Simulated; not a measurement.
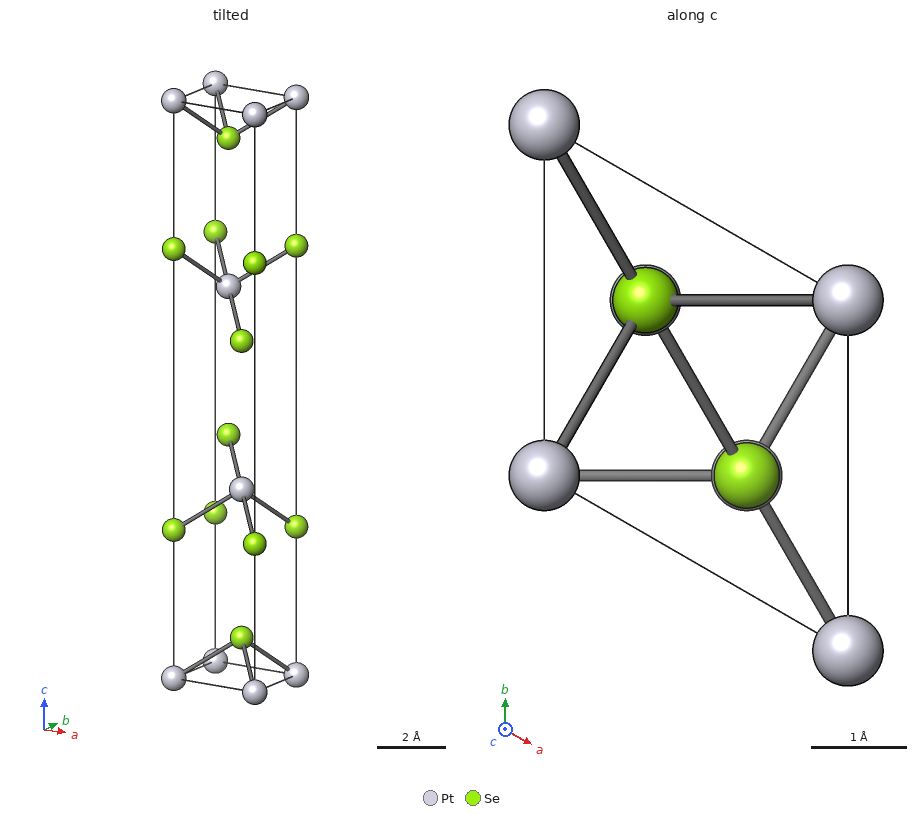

Crystal structure, ball-and-stick style, seen slightly off an axis and along the c axis. The wireframe shows the conventional unit cell.

PtSe₂, cadmium chloride (CdCl₂) type, space group R-3m (No. 166), a = 3.691 Å, b = 3.691 Å, c = 17.282 Å, α = 90.00°, β = 90.00°, γ = 120.00°. The cell started as a structure type filled with these elements by a generator (whether the compound takes this form wasn't checked). Earlier steps of the study, as a rule a relaxation of our own, may have changed the cell and positions, so they can lie some per cent off the listed ones. A calculation with the program used it as input.

This one geometry was computed with an electronic-structure code (DFT, plane waves, PAW) at six levels of theory: HSE06, PBE, r2SCAN, PBE0, PBE with spin-orbit coupling and dielectric-dependent PBE0 (fraction 1/eps_inf of PBE).

Question: Which level gives the highest pressure at this volume, and what does that say about its equilibrium volume?

Answer: Highest: PBE (3.6 GPa) and PBE with spin-orbit coupling (3.7 GPa), which points to the largest equilibrium volume. Lowest, with the smallest volume: HSE06 (-0.4 GPa) and PBE0 (-0.4 GPa). Levels within 0.5 GPa of each other can't be told apart.

Question: How does the band gap change with the level of theory?

Answer: PBE with spin-orbit coupling: a gap of 0.33 eV, indirect; PBE: a gap of 0.37 eV, indirect; r2SCAN: a gap of 0.51 eV, indirect; dielectric-dependent PBE0 (fraction 1/eps_inf of PBE): a gap of 0.58 eV, indirect; HSE06: a gap of 0.82 eV, indirect; PBE0: a gap of 1.39 eV, indirect.

Question: Collect the results in a table.

Answer:
| level | cutoff (eV) | k-mesh of the run's cell | gap (eV) | pressure (GPa) |
| --- | --- | --- | --- | --- |
| HSE06 | 420 | 6×6×6 | 0.82 | -0.4 |
| PBE | 420 | 8×8×8 | 0.37 | 3.6 |
| r2SCAN | 500 | 8×8×8 | 0.51 | 1.2 |
| PBE0 | 420 | 6×6×6 | 1.39 | -0.4 |
| PBE with spin-orbit coupling | 420 | 8×8×8 | 0.33 | 3.7 |
| dielectric-dependent PBE0 (fraction 1/eps_inf of PBE) | 420 | 6×6×6 | 0.58 | 2.6 |

Gaps are taken on the k-mesh, the band path or extra points of each run.

Cost: 6 timed runs behind this (inputs of 3 atoms) needed 5.7 s to 7.1 min of wall time each (median 2.8 min), on 2 threads of Arm Neoverse V1. Of these: PBE band structure, 5.7 s; r2SCAN single point, 11 s; PBE0 single point, 5.1 min; HSE06 single point, 5.1 min. Launch command: `dft run input.yaml --threads 2 --pin off --max-ram 2211MiB --backend cpu --events-out ev --progress --plain --runs-dir out`. Each time covers all that its run computed. The hosts were shared, and the program was a development build.
